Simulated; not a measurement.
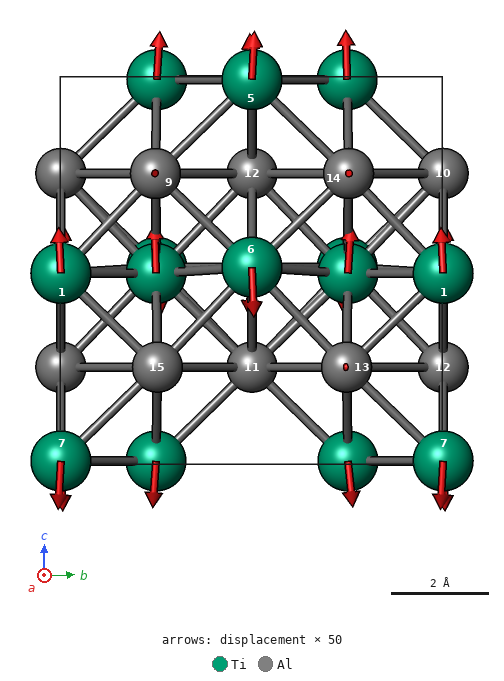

A relaxation of solid Ti$_{8}$Al$_{7}$ (a generated structure, set up in P1) (coarse preliminary run). The starting structure is drawn; red arrows show the displacements (the part carried along by the change of the cell is left out), 50 times their true length.

The picture is a ball-and-stick view of the larger cell on standard axes (2 times the calculation's cell), seen along the a axis.

Case: 1 of 8 Al atoms taken out at random, relaxed further on a centred mesh.

These are results of DFT PBE, scalar-relativistic, plane waves, PAW, not measurements.

Input
```yaml
crystal:
  lattice:
    - [-0.0013205737, 5.6149698642, 4.0279729961]
    - [5.6299177164, 0.0009877206, -4.0311687738]
    - [-5.6275308682, 0.0012420199, -4.0278642402]
  atoms:
    - { symbol: Ti, position: [0.0010479222, 0.5062360864, 0.5091650193] }
    - { symbol: Ti, position: [0.5028279827, 0.2573203755, 0.260292556] }
    - { symbol: Ti, position: [0.0009413124, 0.7417494917, 0.2423128278] }
    - { symbol: Ti, position: [0.00084548, 0.2575666917, 0.758137271] }
    - { symbol: Ti, position: [0.5029841016, 0.0084994336, 0.5089995715] }
    - { symbol: Ti, position: [0.5028358291, 0.4923383108, 0.9930414829] }
    - { symbol: Ti, position: [0.0009993504, 0.9903126068, 0.9933318117] }
    - { symbol: Ti, position: [0.5027733554, 0.7414788172, 0.7444196739] }
    - { symbol: Al, position: [0.2467309078, 0.2469582372, 0.4986891803] }
    - { symbol: Al, position: [0.7520650963, 0.9994554704, 0.2512260666] }
    - { symbol: Al, position: [0.252052275, 0.4995304916, 0.2511666201] }
    - { symbol: Al, position: [0.25193733, 0.9994348598, 0.7512053944] }
    - { symbol: Al, position: [0.7520366081, 0.7520620531, 0.4986835884] }
    - { symbol: Al, position: [0.752080085, 0.2469334463, 0.0040009614] }
    - { symbol: Al, position: [0.2572493613, 0.7520464864, 0.0038400149] }
  symmetry: { detect: false }
basis:
  ecutwfc: 420
kpoints:
  mp_grid: { grid: [4, 4, 4] }
hamiltonian:
  xc: pbe
scf:
  occupations: { method: gaussian, width: 0.1 }
  lower_state_search: "off"
output:
  forces: true
  stress: true
  eigenvalues: true
relax:
  adjacent_minimum: "off"
  f_tol: 0.04
  max_steps: 25
  cell: { stress_tol: 0.3 }
```

Launched with:
```bash
dft run input.yaml --threads 4 --pin off --max-ram 9216MiB --backend cpu --events-out ev --progress --plain --runs-dir out
```

**Atoms of which element are displaced furthest, and by how much?**

Titanium: up to 0.021 Å, against 0.002 Å for aluminium.

**What happened in the run?**

The energy falls by 45.4 meV per cell of the calculation in 2 accepted moves (3 points after the start). Largest force component: 0.12 eV/Å at the start, 0.038 eV/Å at the end. Pressure: −0.20 GPa at the start and −0.19 GPa at the end. At 1 point the geometry stayed and the basis and grid were re-selected for the new cell (energy shift of 0.2 meV per cell of the calculation at most each time). The largest moves relative to the cell, 0.021 Å, are those of Ti4 and Ti6. Ti6 goes along −c. By element the largest moves are Ti 0.021 Å, Al 0.002 Å. The drawn cell changes at constant volume: a = b 7.951 → 8.040 Å (+1.1 %), c 8.059 → 7.885 Å (−2.2 %), γ 90.1° → 90.0°. Some distances before and after: Ti1–Ti8 2.820 → 2.858 Å, Al11–Al13 2.808 → 2.843 Å, Ti1–Al10 2.871 → 2.838 Å, Ti1–Al14 2.861 → 2.829 Å. Within 0.06 Å the space group is I4/mmm at the start and I4/mmm at the end; at a tighter tolerance it can be lower.

The PBE cell relaxation behind this (15 atoms in its input) took 77 s of wall time on 4 threads of Arm Neoverse V2, with a peak memory of 1.1 GiB. The host was shared with other jobs. The program was a development build.
